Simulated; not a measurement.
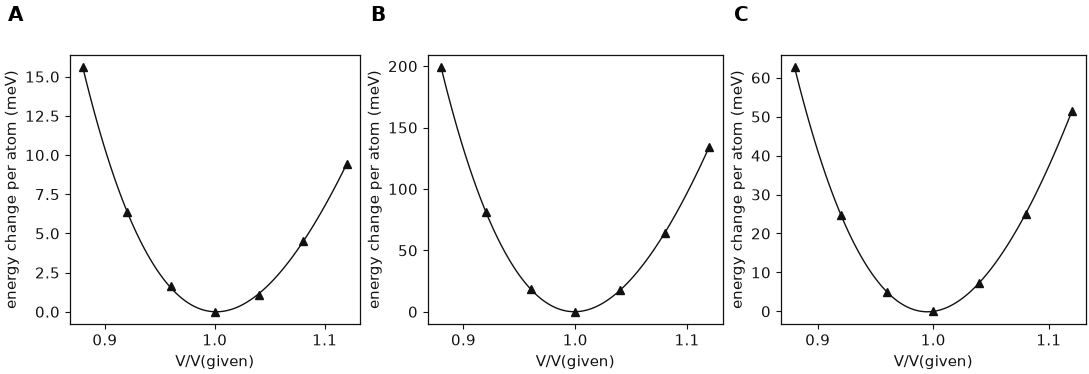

Each panel shows the energy change per atom against V/V(given) for one of these solids: Cd, Fd-3m (No. 227), 44.3 Å³/atom; Lu, P6_3/mmc (No. 194), 29.7 Å³/atom; Mo, P6_3/mmc (No. 194), 16.7 Å³/atom.

How it was computed, with an electronic-structure code: plane-wave DFT, scalar-relativistic PAW made under PBE with cores redone for the functional, no dispersion; the given relaxed cell is scaled uniformly, energy at zero smearing counts from the unscaled cell, pressure at the given Fermi-Dirac smearing is positive in compression. Level: BLYP, no spin polarisation.

> Match the panels to the solids.

A is Cd (energy change per atom from 0.00 meV to 15.59 meV, V0 44.35 Å³/atom, B0 5.99 GPa); B is Mo (energy change per atom from 0 meV to 199 meV, V0 16.72 Å³/atom, B0 215 GPa); C is Lu (energy change per atom from 0.00 meV to 62.64 meV, V0 29.57 Å³/atom, B0 42.4 GPa).

Time and hardware: 21 timed runs behind this (BLYP equation of state; inputs of 2 to 4 atoms) took 1.1 to 38 s of wall time each (median 4.6 s), on 2 threads of Arm Neoverse V1 or Intel Xeon Platinum 8488C (Sapphire Rapids), where recorded. Some hosts were shared, and the program was a development build.
